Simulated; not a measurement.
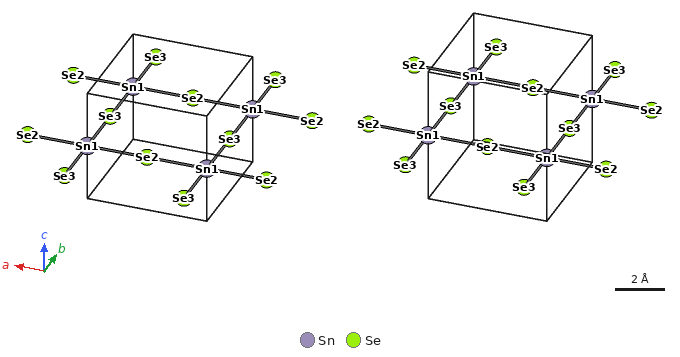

Two geometries of a crystal of SnSe2 (a generated structure, set up in P4/mmm), drawn at one scale. One is the start of a relaxation, the other its converged end. Style: ball-and-stick. Shown: the cell of the calculation, from a free direction.

Computed with DFT PBE, scalar-relativistic, plane waves, PAW. Settings: plane-wave cutoff 420 eV; k-point mesh 10 × 10 × 10; occupations gaussian; smearing width 0.1 eV; no spin polarisation; cell and atoms relaxed; force threshold 0.01 eV/Å; at most 80 steps.

> Which geometry has the lower energy?

The right one is the relaxed one. The atoms keep their places relative to the cell (all moves are under 0.005 Å). Cell: a = b 5.303 → 5.267 Å (−0.7 %), c 5.019 → 6.048 Å (+20.5 %). Volume +18.9 %. Near-neighbour distances that change, for instance: Sn1–Se2 2.651 → 2.634 Å. The space group stays P4/mmm (No. 123). After 8 accepted moves (10 points after the start) the energy has fallen by 7.9 meV per atom. All forces vanish by symmetry, so only the cell relaxes. Pressure: −0.41 GPa at the start and 0.01 GPa at the end. The SCF was repeated twice at an unchanged geometry on a basis and grid sized afresh for the cell, which shifted the energy by 0.9 meV per atom at most.

Limits of the set-up: without a dispersion correction the spacing of layers or molecules that only dispersion holds together is unreliable.

Time and hardware: a run of the PBE cell relaxation behind this (3 atoms in its input) took 5.8 min on one thread of Arm Neoverse V2, with a peak memory of 0.71 GiB. Launch command: `dft run input.yaml --threads 1 --pin off --max-ram 2560MiB --backend cpu --events-out ev --progress --plain --runs-dir out`. The host was shared, and the program was a development build.
